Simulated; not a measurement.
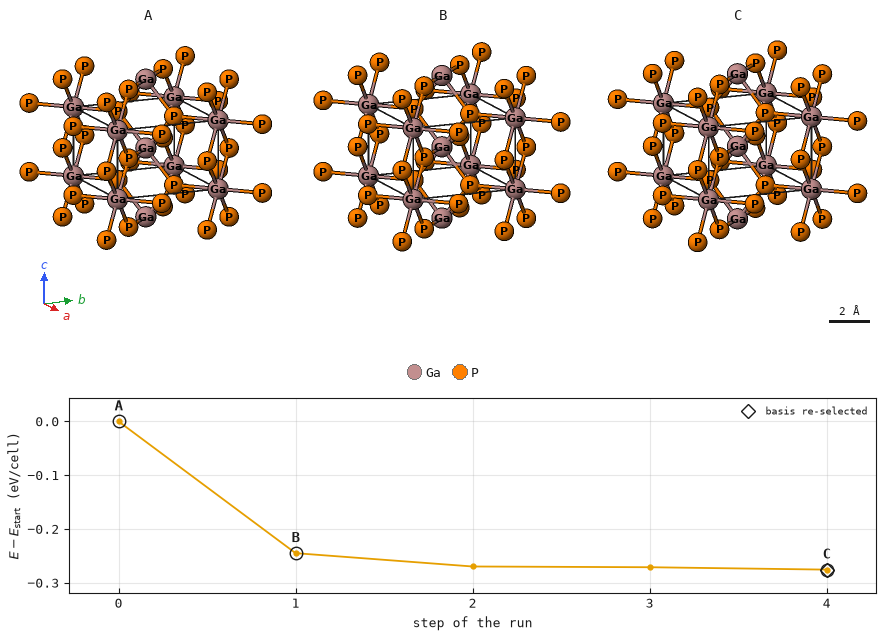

Frames of a relaxation of crystalline GaP2 (built on the rutile_136 type) (coarse preliminary run), marked on the history of the run. Style: ball-and-stick. Shown: the cell of the calculation, slightly off an axis.

Case: rutile type (P4_2/mnm, No. 136).

The calculation used an electronic-structure code, DFT PBE, scalar-relativistic, plane waves, PAW. (plane-wave cutoff 420 eV; k-point mesh 4 × 4 × 6; occupations gaussian; smearing width 0.1 eV; no spin polarisation; cell and atoms relaxed; force threshold 0.04 eV/Å; at most 70 steps)

What happens along the run?

Answer. The energy falls by 0.275 eV per cell of the calculation in 3 accepted moves (4 points after the start). The largest force component goes from 0.064 to 0.0038 eV/Å. The pressure goes from 8.18 to 0.07 GPa. At 1 point the geometry stayed and the basis and grid were re-selected for the new cell (energy shift of 4.5 meV per cell of the calculation at most each time). The largest moves relative to the cell, 0.039 Å, are those of P atoms. Ga stays in place. Cell: a = b 5.559 → 5.687 Å (+2.3 %), c 3.580 → 3.772 Å (+5.3 %). Volume +10.2 %. Near-neighbour distances that change, for instance: Ga–P 2.406 → 2.499 Å, Ga–P 2.352 → 2.423 Å. Bond angles that change, for instance: Ga–P–Ga 99.1° → 102.2°, P–Ga–P 99.1° → 102.2°, P–Ga–P 80.9° → 77.8°. The space group stays P4_2/mnm (No. 136). Cost: 28 s on 1 thread of Arm Neoverse V1, with other jobs on the host, peak memory 0.39 GiB. Energy changes below include the shifts from bases selected anew. From step 0 to 1: P atoms move most (0.02 Å), volume +6.8 %, energy −0.245 eV per cell of the calculation. From step 1 to 4: volume +3.2 %, energy −30.6 meV per cell of the calculation.

```csv
step,"E − E(0), meV/atom","largest force component, eV/Å","pressure, GPa","volume, Å³/atom",note
0,0.00,0.0642,8.18,18.439,
1,-40.79,0.0180,2.22,19.696,
2,-44.92,0.0066,0.38,20.215,
3,-45.15,0.0035,0.02,20.328,
4,-45.89,0.0038,0.07,20.328,"same geometry, new basis"
```
